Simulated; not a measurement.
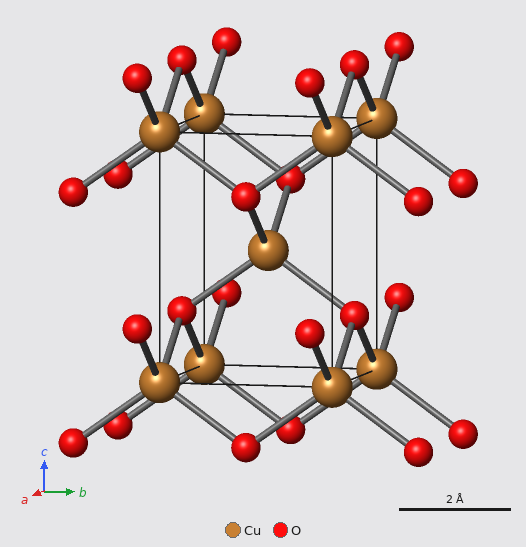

An orthographic ball-and-stick view of the structure, slightly off an axis. The wireframe shows the simulation cell. Some atoms of the next cells are drawn as well.

```yaml
crystal:
  lattice:
    - [2.28192, 2.28192, 0.00000]
    - [-2.28192, 2.28192, 0.00000]
    - [0.00000, 0.00000, 4.56384]
  atoms:
    - { symbol: Cu, position: [0.00000, 0.00000, 0.00000] }
    - { symbol: Cu, position: [0.50000, 0.50000, 0.50000] }
    - { symbol: O, position: [0.50000, 0.00000, 0.25000] }
    - { symbol: O, position: [0.00000, 0.50000, 0.75000] }
```

Run with an electronic-structure code, DFT, PAW plane waves, PBEsol and these settings: plane-wave cutoff 420 eV, a 7×7×5 grid in reciprocal space, Fermi-Dirac smearing of 0.086 eV, collinear spins.

### How are the electrons shared out in a Bader analysis?

Cu +1.00 e; O -1.00 e.

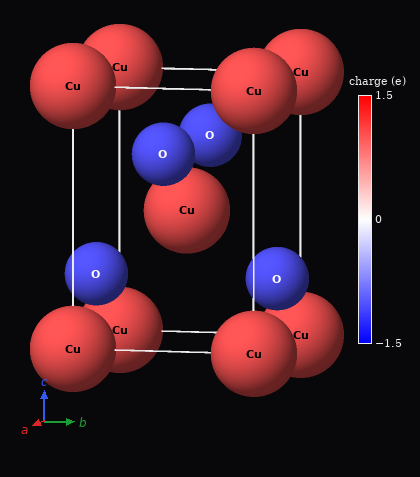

The atoms coloured by those charges.

The picture shows a generated cell, made by putting these elements into a known structure type (the compound may or may not exist in this form); the geometry isn't optimised. It went into a calculation with the program.

At this level of theory the cell isn't at rest (stretched, at -10 GPa), so its distances can differ from those at equilibrium, the more so the softer the solid.

Cost: the run behind this (4 atoms in its input) needed 38 s of wall time on one thread (processor not recorded). The program was a development build.
